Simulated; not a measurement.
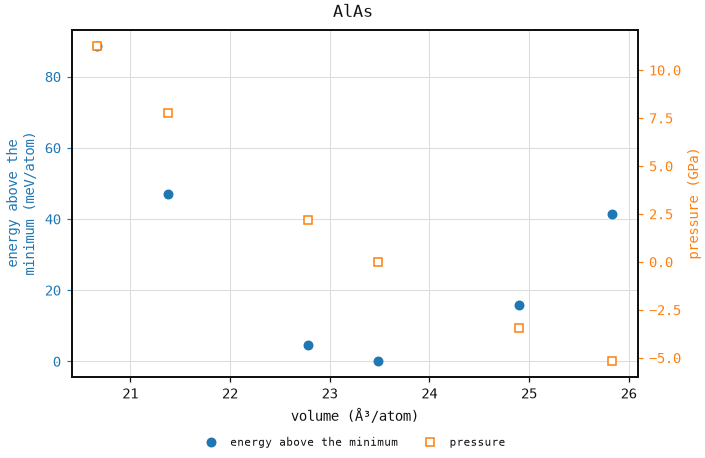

The figure shows the energy above the minimum and pressure against volume for AlAs, space group P6_3mc (No. 186) (cell built by us, not taken from a database).

Structure:
```cif
data_structure
_symmetry_space_group_name_H-M 'P 1'
_symmetry_Int_Tables_number 1
_cell_length_a 4.0457
_cell_length_b 4.0457
_cell_length_c 13.2562
_cell_angle_alpha 90.000
_cell_angle_beta 90.000
_cell_angle_gamma 120.000
_cell_volume 187.90
loop_
_atom_site_label
_atom_site_type_symbol
_atom_site_fract_x
_atom_site_fract_y
_atom_site_fract_z
_atom_site_occupancy
Al1 Al 0.00000 0.00000 0.09365 1
Al2 Al 0.00000 0.00000 0.59365 1
Al3 Al 0.33333 0.66667 0.34373 1
Al4 Al 0.66667 0.33333 0.84373 1
As1 As 0.00000 0.00000 0.40663 1
As2 As 0.00000 0.00000 0.90663 1
As3 As 0.33333 0.66667 0.15599 1
As4 As 0.66667 0.33333 0.65599 1
```

Calculation: third-order Birch-Murnaghan fit to density functional energies at scaled volumes of the given relaxed cell, shape and atoms relaxed at each volume (as far as symmetry leaves them free); energies count from the fitted minimum; plane waves with PAW datasets, Γ-centred k mesh. Level: PBE, no spin polarisation.

| setting | value |
| --- | --- |
| wave cutoff | 420 eV |
| k mesh | 12×12×2 |
| occupations | Gaussian |
| smearing width | 0.02 eV |

The points at volume 22.079 Å³/atom and 24.192 Å³/atom are left out of the plot. What values does the calculation give there?

```json
{"volume (Å³/atom)": "22.079", "energy above the minimum (meV/atom)": "19.8", "pressure (GPa)": "4.75"}
{"volume (Å³/atom)": "24.192", "energy above the minimum (meV/atom)": "4.2", "pressure (GPa)": "-1.86"}
```

Wall time of the runs with 8 atoms in the input, where recorded: PBE fixed-volume relaxation (7 runs), 15 to 26 s each; PBE cell relaxation, 16 s. They ran on 4 threads of Arm Neoverse V1. Launch command: `dft run input.yaml --threads 4 --pin off --max-ram 8192MiB --backend cpu --events-out ev --progress --plain --runs-dir out`. This isn't a like-for-like benchmark. The hosts were shared, so the times are rough. The program was a development build.
